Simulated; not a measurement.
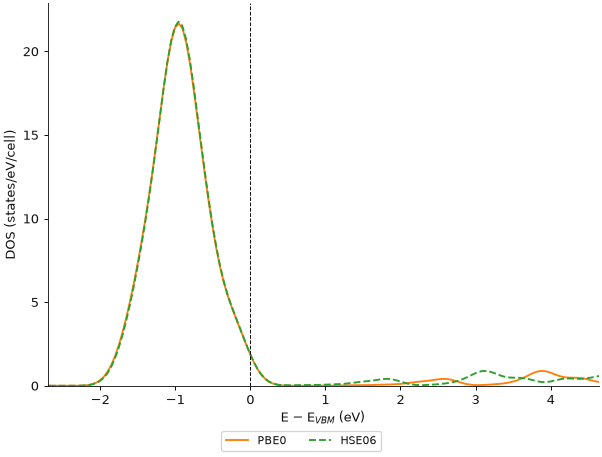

Total densities of states of CuF, space group P6_3/mmc (No. 194), 4 atoms in the cell, h-MgO (five-fold) type, by two methods on the same cell. The curves are built from the levels of the k mesh with Gaussians 0.4 eV wide, which also blur the band edges. Each is counted from its own valence-band top.

**What changes from one method to the other?**

PBE0 gives a gap of 1.39 eV and HSE06 gives a gap of 0.64 eV.

Settings. PBE0: DFT, PBE0, plane waves, PAW, no spin polarisation, 6×6×4 k mesh, 420 eV cutoff. HSE06: DFT, HSE06, plane waves, PAW, no spin polarisation, 6×6×4 k mesh, 420 eV cutoff.

Wall time of the runs with 4 atoms in the input: HSE06 single point, 5.3 min; PBE0 single point, 5.8 min. They ran on 2 threads (processor not recorded). This isn't a like-for-like benchmark. The program was a development build.
